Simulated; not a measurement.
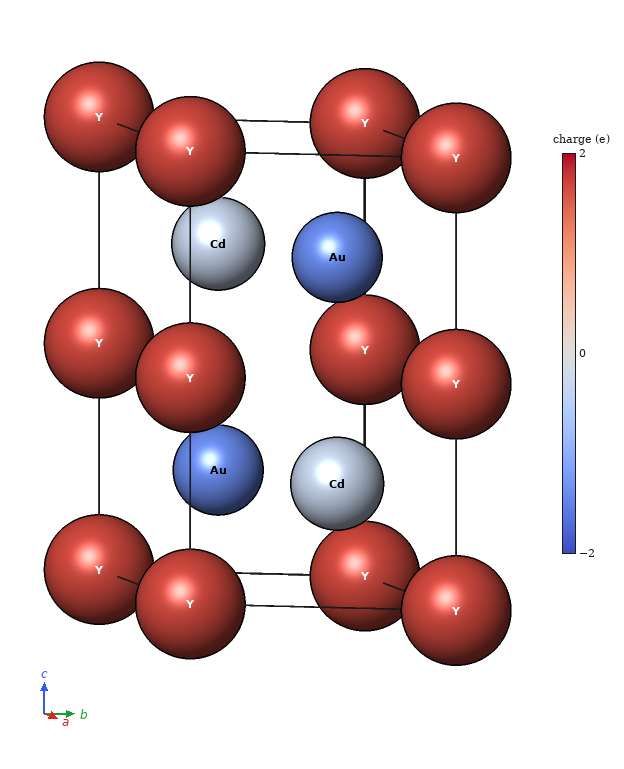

We look at a spheres-only model of the crystal slightly off an axis. Lines trace the edges of the simulation cell. The atoms of this YCdAu cell are coloured by their Bader charge.

Computational set-up: DFT, PAW plane waves, PBE, a kinetic-energy cutoff of 420 eV, a 9×9×5 k-point grid, Fermi-Dirac smearing of 0.014 eV, no spin polarisation. The pressure of the cell is 10 GPa.

Q: Summarise the charge transfer.

A: Most positive: Y; most negative: Au. Charges: about Y +1.7 e; Cd -0.3 e; Au -1.4 e.

The geometry is that of a generated cell, made by putting these elements into a known structure type (the compound may or may not exist in this form), without relaxation. A calculation with the program used it as input.

At this level of theory the cell isn't at rest (compressed, at 10 GPa), so its distances can differ from those at equilibrium, the more so the softer the solid.

The run behind this (6 atoms in its input) needed 88 s on one thread (processor not recorded). The program was a development build.
